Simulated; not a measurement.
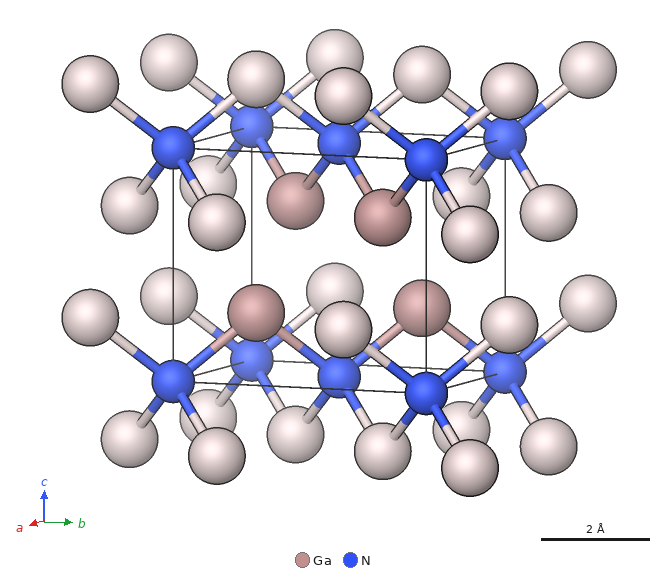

The figure gives a ball-and-stick picture of the atoms, viewed slightly off an axis. The conventional unit cell is drawn as a box. Atoms of adjacent cells appear where they bond to atoms in the box, in fainter colours. Cell: a = 3.78 Å, b = 5.08 Å, c = 4.36 Å, α = 90.00°, β = 90.00°, γ = 90.00°.

Origin of the cell: a structure type filled with these elements by a generator (whether the compound takes this form wasn't checked). Earlier steps of the study may have refined or changed the cell and positions. It was run through an electronic-structure code as a DFT input.

Caption:

The solid is Ga₂N. It belongs to space group C222 (No. 21) and has a base-centred orthorhombic lattice. Atoms per cell: 6 (4 Ga, 2 N). About every Ga there are two N in a bent arrangement at about 2.0 Å. The N atoms are each bonded to four Ga in a distorted tetrahedral arrangement at about 2.0 Å. Some metal-metal contacts may not be counted. The contacts within bonding distance build Ga2N layers parallel to (001).

Run with an electronic-structure code, DFT PBE, scalar-relativistic, plane waves, PAW and these settings: a cutoff energy of 420 eV, k-points about 0.14 Å⁻¹ apart, Gaussian smearing of 0.1 eV, no spin polarisation.

Classify it as metallic or gapped, with the value.

No gap: in this calculation bands cross the Fermi level.

Predict the Bader charges.

Ga +0.73 e; N -1.47 e.

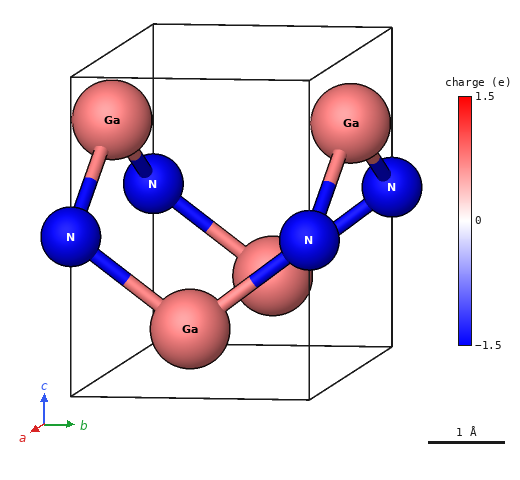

The atoms coloured by those charges. The run's cell of 3 atoms is drawn, so axes and origin can differ from the first picture.

Is the geometry at rest?

Yes. All forces vanish to within 0.01 eV/Å. The pressure is 0.0 GPa, close to zero.

The PBE single point behind this (3 atoms in its input) took 2.3 min (wall time) on one thread of Arm Neoverse V1, with a peak memory of 0.71 GiB. Command: `dft run input.yaml --threads 1 --pin off --max-ram 2560MiB --backend cpu --events-out ev --progress --plain --runs-dir out`. The host was shared with other jobs. The program was a development build.
